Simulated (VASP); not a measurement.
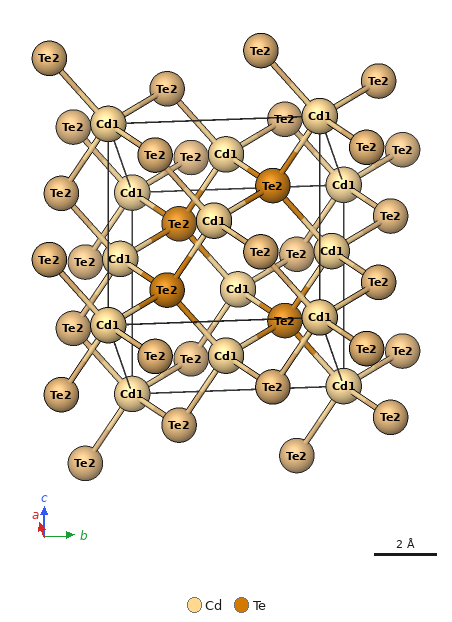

Fig. 1: The structure as given in the input (ball-and-stick view of the cell 4 times as large as that of the calculation, set on its symmetry axes, seen at an oblique angle; neighbours outside the cell are drawn fainter; atoms are numbered from 1 in the order of the input). Near neighbours in the crystal (not all of them lie inside the picture): Cd has 4 Te at 3.01 Å; Te has 4 Cd at 3.01 Å.

**CdTe: a changed input and its effect**

System: CdTe (2 atoms in the cell).
Method of the first run: DFT, plane waves, PAW, settings varied from a PBE run (VASP 6.6.1).

The structure was built on a prototype by a generator. The geometry comes from this level: r2SCAN (a point of a series of strains). 

INCAR, the first run:
```
ENCUT = 520.000000
EDIFF = 1.00e-07
GGA = PE
PREC = Accurate
IBRION = -1
ISIF = 2
NBANDS = 16
NSW = 0
LASPH = .TRUE.
LCHARG = .FALSE.
LWAVE = .FALSE.
LREAL = .FALSE.
ISMEAR = 1
SIGMA = 0.1
NELM = 51
```

KPOINTS, the first run:
```
KPOINTS created by Atomic Simulation Environment
0
Gamma
6 6 6
0 0 0
```

POSCAR, the first run:
```
Cd Te
 1.0000000000000000
     0.0000000000000000    3.4701925124000002    3.4701925124000002
     3.4701925124000002    0.0000000000000000    3.4701925124000002
     3.4701925124000002    3.4701925124000002    0.0000000000000000
 Cd  Te
   1   1
Cartesian
  0.0000000000000000  0.0000000000000000  0.0000000000000000
  1.7350962562000001  1.7350962562000001  1.7350962562000001
```

Command:
```bash
mpirun -np 1 vasp_std
```

Hardware: 1 CPU thread, shared host.

OSZICAR and lines of OUTCAR (the first run):
```
N       E                     dE             d eps       ncg     rms          rms(c)
DAV:   1     0.993552742922E+02    0.99355E+02   -0.79379E+03   512   0.943E+02
DAV:   2    -0.111076846985E+01   -0.10047E+03   -0.96022E+02   592   0.229E+02
DAV:   3    -0.489573551100E+01   -0.37850E+01   -0.37798E+01   624   0.466E+01
DAV:   4    -0.493456930294E+01   -0.38834E-01   -0.38832E-01   768   0.404E+00
DAV:   5    -0.493467486109E+01   -0.10556E-03   -0.10556E-03   640   0.201E-01    0.377E+00
DAV:   6    -0.468447467925E+01    0.25020E+00   -0.41072E-01   592   0.636E+00    0.333E+00
DAV:   7    -0.466989878927E+01    0.14576E-01   -0.90702E-02   592   0.185E+00    0.139E+00
DAV:   8    -0.467090840219E+01   -0.10096E-02   -0.82590E-03   600   0.966E-01    0.361E-01
DAV:   9    -0.467133209117E+01   -0.42369E-03   -0.11116E-03   632   0.284E-01    0.719E-02
DAV:  10    -0.467138644328E+01   -0.54352E-04   -0.93141E-05   624   0.927E-02    0.506E-02
DAV:  11    -0.467143641581E+01   -0.49973E-04   -0.64760E-05   608   0.429E-02    0.220E-02
DAV:  12    -0.467143698200E+01   -0.56619E-06   -0.32227E-06   680   0.139E-02    0.124E-02
DAV:  13    -0.467143749752E+01   -0.51553E-06   -0.10257E-06   624   0.512E-03    0.618E-03
DAV:  14    -0.467143769977E+01   -0.20225E-06   -0.28917E-07   624   0.283E-03    0.367E-03
DAV:  15    -0.467143778425E+01   -0.84478E-07   -0.14057E-08   528   0.710E-04
   1 F= -.46714378E+01 E0= -.46715117E+01  d E =0.221875E-03
[... from OUTCAR:]
   NELECT =      18.0000    total number of electrons
 E-fermi :   0.7942
  free  energy   TOTEN  =        -4.6714377842 eV
  energy  without entropy=       -4.6716596593  energy(sigma->0) =       -4.67151174
```

For the second run the input was changed thus:
```diff
-ISMEAR = 1
+ISPIN = 2
+MAGMOM = 3 3
+ISMEAR = -4
-NELM = 51
+NELM = 88
```

Predict how the results change.

With the same functional and potentials, the second run lies 0.06 meV per atom lower (other lines of the input change too). With spin allowed, the net moment of the cell comes to 0.00 μB. The SCF takes 17 iterations against 15.

OSZICAR and lines of OUTCAR (the second run):
```
N       E                     dE             d eps       ncg     rms          rms(c)
DAV:   1     0.100050921127E+03    0.10005E+03   -0.81837E+03  1032   0.954E+02
DAV:   2     0.151017929617E+01   -0.98541E+02   -0.94039E+02  1224   0.227E+02
DAV:   3    -0.217791206032E+01   -0.36881E+01   -0.36820E+01  1224   0.459E+01
DAV:   4    -0.221556590048E+01   -0.37654E-01   -0.37652E-01  1560   0.397E+00
DAV:   5    -0.221567252733E+01   -0.10663E-03   -0.10663E-03  1304   0.200E-01    0.163E+01
DAV:   6    -0.396466094488E+01   -0.17490E+01   -0.16947E+00  1048   0.903E+00    0.634E+00
DAV:   7    -0.467362241323E+01   -0.70896E+00   -0.80380E-01  1040   0.497E+00    0.243E+00
DAV:   8    -0.467158317797E+01    0.20392E-02   -0.30114E-02  1264   0.919E-01    0.143E+00
DAV:   9    -0.467089126601E+01    0.69191E-03   -0.34813E-03  1160   0.483E-01    0.428E-01
DAV:  10    -0.467136821182E+01   -0.47695E-03   -0.12608E-03  1192   0.292E-01    0.116E-01
DAV:  11    -0.467148282087E+01   -0.11461E-03   -0.13004E-04  1280   0.758E-02    0.602E-02
DAV:  12    -0.467152068097E+01   -0.37860E-04   -0.17013E-05  1256   0.248E-02    0.273E-02
DAV:  13    -0.467154610902E+01   -0.25428E-04   -0.17748E-05  1192   0.244E-02    0.102E-02
DAV:  14    -0.467155081849E+01   -0.47095E-05   -0.54397E-06  1296   0.155E-02    0.373E-03
DAV:  15    -0.467155154498E+01   -0.72649E-06   -0.74687E-07  1208   0.561E-03    0.130E-03
DAV:  16    -0.467155173199E+01   -0.18701E-06   -0.15759E-07  1240   0.216E-03    0.857E-04
DAV:  17    -0.467155181357E+01   -0.81585E-07   -0.79647E-08  1104   0.143E-03
   1 F= -.46715518E+01 E0= -.46715518E+01  d E =0.000000E+00  mag=    -0.0000
[... from OUTCAR:]
   NELECT =      18.0000    total number of electrons
 E-fermi :   0.7354
  free  energy   TOTEN  =        -4.6715518136 eV
  energy  without entropy=       -4.6715518136  energy(sigma->0) =       -4.67155181
```

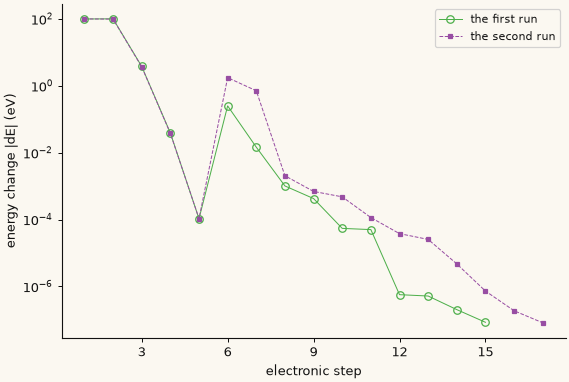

Fig. 2: Convergence of the two runs: energy change |dE| against the electronic step. The first run takes 15 steps in all, and the second run takes 17.

The two runs side by side:

| quantity | the first run | the second run |
| --- | --- | --- |
| outcome | converged | converged |
| free energy per atom (eV) | −2.3357 | −2.3358 |
| gap on the mesh (eV) | 0.18 | – |
| pressure (GPa) | −3.50 | −3.50 |
| largest force (eV/Å) | 0.000 | 0.000 |
| SCF iterations | 15 | 17 |
| irreducible k-points | 16 | 16 |
| net moment of the cell (μB) | – | 0.00 |

Of two timed runs behind this (inputs of 2 atoms), the shorter needed 9.6 s of wall time and the longer 20 s, on one MPI rank of Intel Xeon 6975P-C. The machines were shared, so the times are rough.
